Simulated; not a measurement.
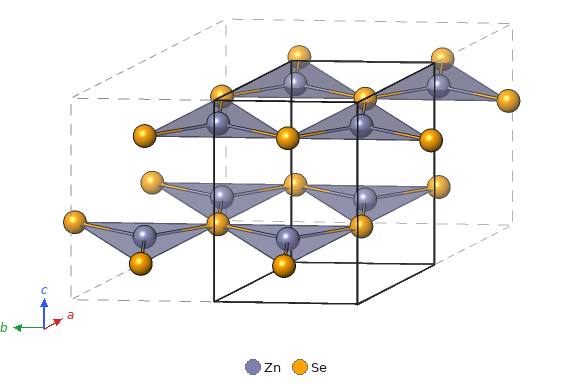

Structure drawing (polyhedral), viewed from a general direction. Solid lines give the simulation cell, repeated here 2×2×1 times. A few atoms beyond the faces are included.

The calculation's input:
```yaml
crystal:
  lattice:
    - [4.1513888608, 0.0, 0.0]
    - [-2.0756944304, 3.5952082144, 0.0]
    - [0.0, 0.0, 6.1747439492]
  atoms:
    - { symbol: Zn, position: [0.3333333333, 0.6666666667, 0.25] }
    - { symbol: Zn, position: [0.6666666667, 0.3333333333, 0.75] }
    - { symbol: Se, position: [0.6666666667, 0.3333333333, 0.25] }
    - { symbol: Se, position: [0.3333333333, 0.6666666667, 0.75] }
kpoints:
  mp_grid: { grid: [6, 6, 2] }
hamiltonian:
  xc: pbe
scf:
  occupations: { method: fixed }
gw:
  n_empty_bands: 275
  ecut_chi: 120
  qp_bands: [v2, c2]
  qp_kpoints: band_edges
  screening: { model: contour_deformation }
```
Run as:
```sh
dft run input.yaml --threads 2 --pin off --max-ram 2211MiB --backend cpu --events-out ev --progress --plain --runs-dir out
```

Theory: G0W0 on PBE, plane waves, PAW. Numerical settings: plane-wave cutoff 420 eV, a 6×6×2 grid in reciprocal space, no spin polarisation.

### What does the calculation say: metal or gapped?

A semiconductor with a GW gap of 1.23 eV on the k-mesh; by the Kohn–Sham levels that the GW step starts from, with a gap of 0.34 eV, direct.

Its origin is a structure type filled with these elements by a generator (whether the compound takes this form wasn't checked). Earlier steps of the study may have refined or changed the cell and positions. It was run through an electronic-structure code as a DFT input.

Time and hardware: the run behind this (4 atoms in its input) took 7.7 min on 2 threads of Intel Xeon at 2.5 GHz (Skylake/Cascade Lake), with a peak memory of 0.71 GiB. The host was shared, so the time is rough. The program was a development build.
